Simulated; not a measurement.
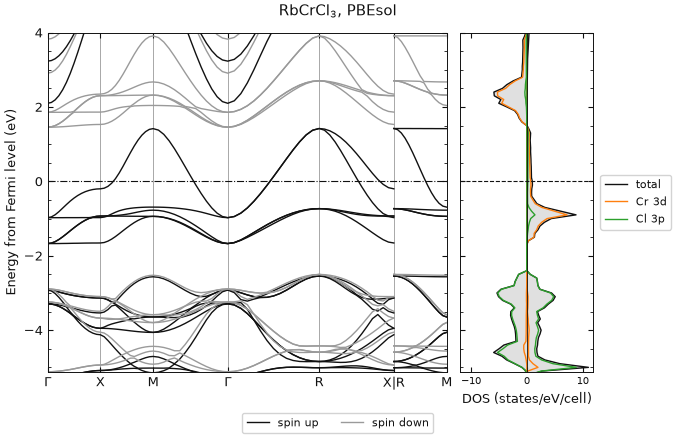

Band structure and density of states. Energies are counted from the Fermi level. The partial curves are projected on Löwdin-orthogonalised atomic shells. Spin-down states are drawn negative.

Calculation on RbCrCl₃, space group Pm-3m (No. 221), 5 atoms in the cell.

DFT PBEsol, scalar-relativistic, plane waves, PAW, spin-polarised, 8×8×8 k mesh, Gaussian smearing of 0.1 eV.

Q: What kind of electronic state is this?

A: A half-metal: spin-up bands cross the Fermi level, while the spin-down bands leave a gap of 3.96 eV along the path around it. The cell's moment is 4.0 μB, a whole number as a half-metal requires.

Q: How spin-polarised are the states at the Fermi level?

A: At the Fermi level spin up gives about 0.89 and spin down about 0 states per eV, a polarisation (up − down)/(up + down) of about 1.0.

Q: What is the density of states at the Fermi level?

A: The density of states at the Fermi level is about 0.89 per eV and cell (mean within 0.25 eV), or 0.18 per atom.

Q: Which levels at Γ lie nearest to the Fermi level?

A: At Γ the nearest levels lie 0.98 eV below and 1.46 eV above the Fermi level.

The structure is an invented one, so it need not be a known or stable phase.

The PBEsol single point behind this (5 atoms in its input) took 8.7 s of wall time on 4 threads of AMD EPYC 9R45 (Zen 5), with a peak memory of 0.7 GiB. Launch command: `dft run input.yaml --threads 4 --pin off --max-ram 8192MiB --backend cpu --events-out ev --progress --plain --runs-dir out`. The host was shared, so the time is rough. The program was a development build.
